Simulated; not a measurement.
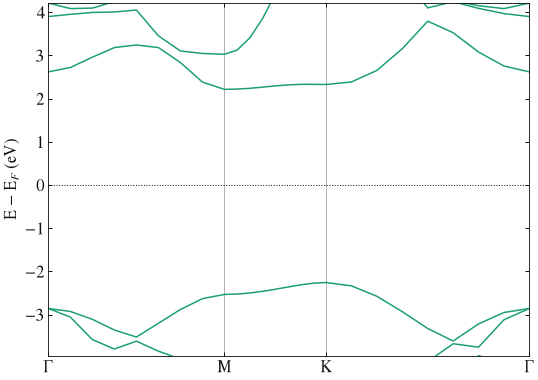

Band structure. Energies are counted from the Fermi level.

Which of these calculations gave it?
A. AlP (slab), 4 atoms in the cell, honeycomb type, bilayer, upper layer turned by 180 degrees and shifted by (0.667, 0.333); PBE+D3(BJ)
B. BeS (slab), 2 atoms in the cell, honeycomb type, biaxial strain +0.020, atoms relaxed; PBE+D3(BJ)
C. CF (slab), 8 atoms in the cell, chair type, bilayer, upper layer shifted by (0.5, 0); PBE+D3(BJ)

B. The material is gapped. The gap along this path is 4.47 eV and indirect, from the valence-band top at K to the conduction-band bottom at M; the smallest direct gap is 4.58 eV, at K. The top valence level at K is a single band, not degenerate (spin aside). The top valence band spans 1.4 eV and the lowest conduction band 1.6 eV.

Method: DFT PBE+D3(BJ), scalar-relativistic, plane waves, PAW, no spin polarisation, 9×9×1 k mesh.

Time and hardware: 3 timed runs behind this (PBE+D3(BJ) relaxation; inputs of 2 to 8 atoms) took 9.4 s to 4.2 min of wall time each, on one thread (processor not recorded). The program was a development build.
